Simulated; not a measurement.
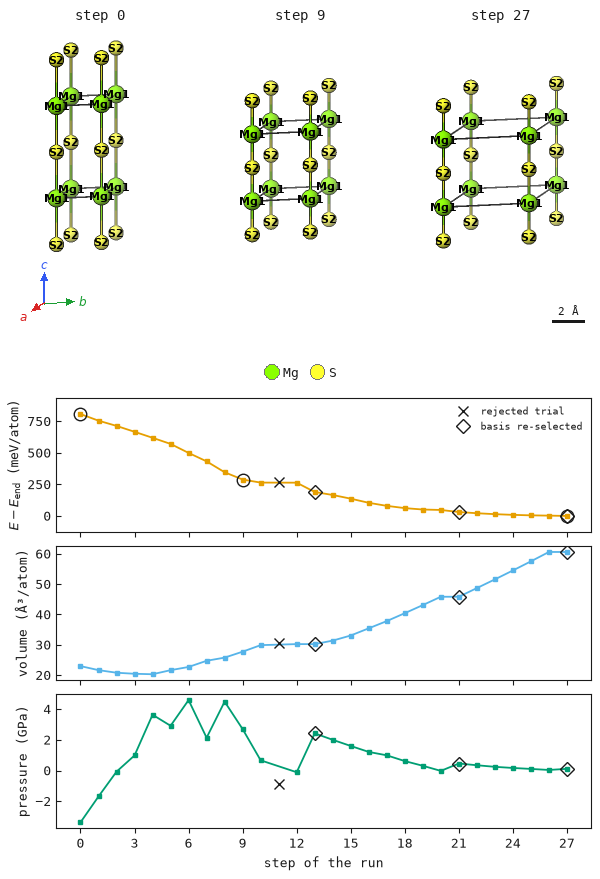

Frames of a relaxation of a crystal of MgS (a generated structure, set up in P6/mmm) (coarse preliminary run), marked on the history of the run. The picture is a ball-and-stick view of the cell of the calculation, seen slightly off an axis.

Computed with an electronic-structure code, DFT PBE, scalar-relativistic, plane waves, PAW. (plane-wave cutoff 420 eV; k-point mesh 6 × 6 × 4; occupations gaussian; smearing width 0.1 eV; no spin polarisation; cell and atoms relaxed; force threshold 0.04 eV/Å; at most 70 steps)

> What happens along the run?

No atom moves by more than 0.005 Å relative to the cell. The drawn cell changes as follows: a = b 2.953 → 5.609 Å (+89.9 %), c 6.085 → 4.450 Å (−26.9 %); the volume changes by +163.7 %. Among the contacts that change: Mg1–S2 3.043 → 2.225 Å. The space group stays P6/mmm (No. 191). The energy falls by 807 meV per atom in 23 accepted moves (27 points after the start). All forces vanish by symmetry, so only the cell relaxes. The pressure goes from −3.38 to 0.11 GPa. The line search rejected the trial step at point 11 of the run, counted from 0. The SCF was repeated 3 times at an unchanged geometry on a basis and grid sized afresh for the cell, which shifted the energy by 73.8 meV per atom at most. The run took 21 s on 1 thread of Intel(R) Xeon(R) 6975P-C (Granite Rapids) (shared host), peak memory 0.4 GiB. Energy changes below include the shifts from bases selected anew. From step 0 to 9: volume +20.7 %, energy −519 meV per atom. From step 9 to 27: volume +118.5 %, energy −288 meV per atom.
